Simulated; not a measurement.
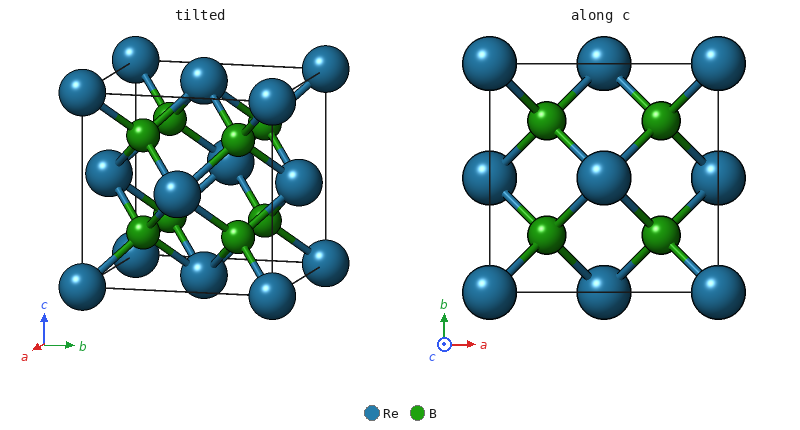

Ball-and-stick drawing of the structure, looking slightly off an axis and along the c axis. One conventional unit cell is outlined, and atoms on its boundary appear in each equivalent place. Cell: a = 5.08 Å, b = 5.08 Å, c = 5.08 Å, α = 90.00°, β = 90.00°, γ = 90.00°.

The initial geometry was a random cell made by a generator, so it need not be a real form of the compound. Earlier steps of the study may have refined or changed the cell and positions. A calculation with the program used it as input.

**What can be read from this drawing?**

It has the composition ReB2. It is face-centred cubic, space group Fm-3m (No. 225). The structure is of the kind named fluorite (CaF₂ type). With Z = 4, the cell contains 4 Re, 8 B. The neighbours of Re are eight B in a cubic arrangement at about 2.2 Å. Each B atom is coordinated by four Re in a tetrahedral arrangement at about 2.2 Å. The bonds build a three-dimensional framework.

The calculation used DFT PBE, scalar-relativistic, plane waves, PAW, with plane waves to 420 eV, k-points about 0.13 Å⁻¹ apart, Gaussian smearing of 0.1 eV, no spin polarisation.

**Does it come out as a metal, or with a gap?**

No gap: in this calculation bands cross the Fermi level.

**State the Bader charges by element.**

Re +0.11 e; B -0.05 e.

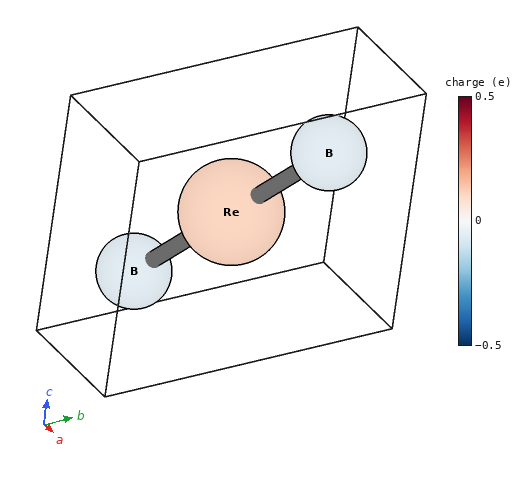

The atoms coloured by those charges. The run's cell of 3 atoms is drawn, so axes and origin can differ from the first picture.

**Are forces and stress small enough to call this relaxed?**

Yes. All forces vanish to within 0.01 eV/Å. The pressure is 0.0 GPa, close to zero.

Cost: the PBE single point behind this (3 atoms in its input) needed 52 s of wall time on one thread of Intel Xeon Platinum 8259CL (Skylake/Cascade Lake), with a peak memory of 0.43 GiB. Command: `dft run input.yaml --threads 1 --pin off --max-ram 2048MiB --backend cpu --events-out ev --progress --plain --runs-dir out`. The host was shared with other jobs. The program was a development build.
